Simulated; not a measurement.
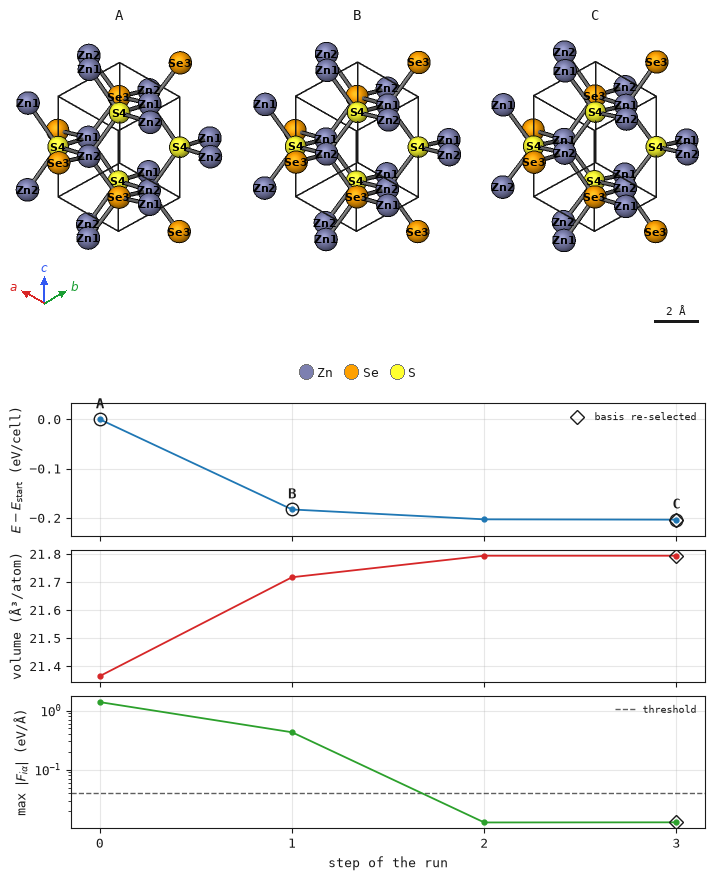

Frames of a relaxation of crystalline Zn$_{2}$SeS (a generated structure, set up in P-4m2) (coarse preliminary run), marked on the history of the run. The picture is a ball-and-stick view of the cell of the calculation, seen from a free direction.

These are results of an electronic-structure code, DFT PBE, scalar-relativistic, plane waves, PAW, not measurements.

Input file:
```yaml
crystal:
  lattice:
    - [3.92592792, 0.0, 0.0]
    - [0.0, 3.92592792, 0.0]
    - [0.0, 0.0, 5.54470793]
  atoms:
    - { symbol: Zn, position: [0.5, 0.0, 0.76217878] }
    - { symbol: Zn, position: [0.0, 0.5, 0.23782122] }
    - { symbol: Se, position: [0.5, 0.5, 0.0] }
    - { symbol: S, position: [0.0, 0.0, 0.5] }
basis:
  ecutwfc: 420
kpoints:
  mp_grid: { grid: [4, 4, 4] }
hamiltonian:
  xc: pbe
scf:
  occupations: { method: gaussian, width: 0.1 }
  lower_state_search: "off"
output:
  forces: true
  stress: true
  eigenvalues: true
relax:
  adjacent_minimum: "off"
  f_tol: 0.04
  max_steps: 70
  cell: { stress_tol: 0.4 }
```

Command:
```bash
dft run input.yaml --threads 1 --pin off --max-ram 2560MiB --backend cpu --events-out ev --progress --plain --runs-dir out
```

### Describe the path.

The largest moves relative to the cell, 0.14 Å, are those of Zn1 and Zn2. Zn2 goes along +c. S and Se stay in place. The drawn cell changes as follows: a = b 3.926 → 3.958 Å (+0.8 %), c 5.545 → 5.563 Å (+0.3 %); the volume changes by +2.0 %. Among the contacts that change: Zn1–Se3 2.365 → 2.461 Å, Zn1–S4 2.443 → 2.379 Å. Among the angles between lasting bonds that change: S4–Zn2–S4 107.0° → 112.6°, Zn1–S4–Zn1 107.0° → 112.6°, Se3–Zn2–Se3 112.2° → 107.1°. The space group stays P-4m2 (No. 115). The energy falls by 0.203 eV per cell of the calculation in 2 accepted moves (3 points after the start). The largest force component goes from 1.4 to 0.013 eV/Å. The pressure goes from 2.28 to 0.14 GPa. At 1 point the geometry stayed and the basis and grid were re-selected for the new cell (energy shift of 0.6 meV per cell of the calculation at most each time). Cost: 12 s on 1 thread of Intel(R) Xeon(R) Platinum 8488C (Sapphire Rapids), on a shared host, peak memory 0.39 GiB. Energy changes below include the shifts from bases selected anew. From step 0 to 1: Zn atoms move most (0.09 Å), volume +1.6 %, energy −0.183 eV per cell of the calculation. From step 1 to 3: Zn atoms move most (0.04 Å), volume +0.4 %, energy −20.7 meV per cell of the calculation.
